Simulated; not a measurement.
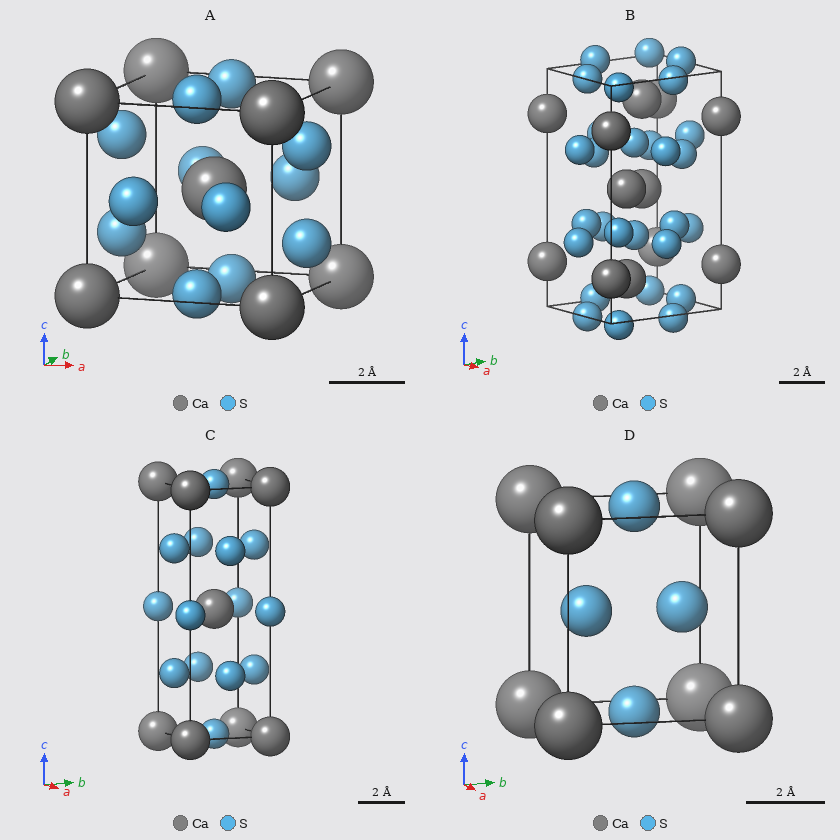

Four structures of CaS$_{3}$, each relaxed to rest (conventional cells in solid outline, small ones repeated, each panel with its own scale). Method: DFT PBE, scalar-relativistic, plane waves, PAW, without spin polarisation.

### What are the structures shown?

A: Cr₃Si (A15) type, Pm-3n; B: 24 atoms a cell on a rhombohedral (trigonal R) lattice, R-3m; C: 8 atoms a cell on a body-centred tetragonal lattice, I4/mmm; D: 4 atoms a cell on a primitive orthorhombic lattice, Pmmm.

### Rank them by energy, lowest first.

D, then B (+22 meV/atom), C (+114 meV/atom) and A (+172 meV/atom), energies at zero smearing.

### Collect the results in a table.

| panel | structure | E − E(lowest) (meV/atom) | volume (Å³/atom) | gap (eV) |
| --- | --- | --- | --- | --- |
| D | Pmmm | 0 | 22.5 | metal |
| B | R-3m | 22 | 23.5 | metal |
| C | I4/mmm | 114 | 19.9 | metal |
| A | Pm-3n | 172 | 18.7 | metal |

Some of these may be structure types tried for this composition rather than known phases, and the most stable form need not be among them. Gaps are taken on the k-mesh, the band path or extra points of each run.

Wall-clock times: PBE single point (4 atoms), 48 s on one thread of Intel Xeon 6975P-C (Granite Rapids); PBE cell relaxation (3 runs, 4 to 8 atoms), 58 s to 3.8 min each on one thread of Arm Neoverse V1. This isn't a like-for-like benchmark. The hosts were shared, and the program was a development build.
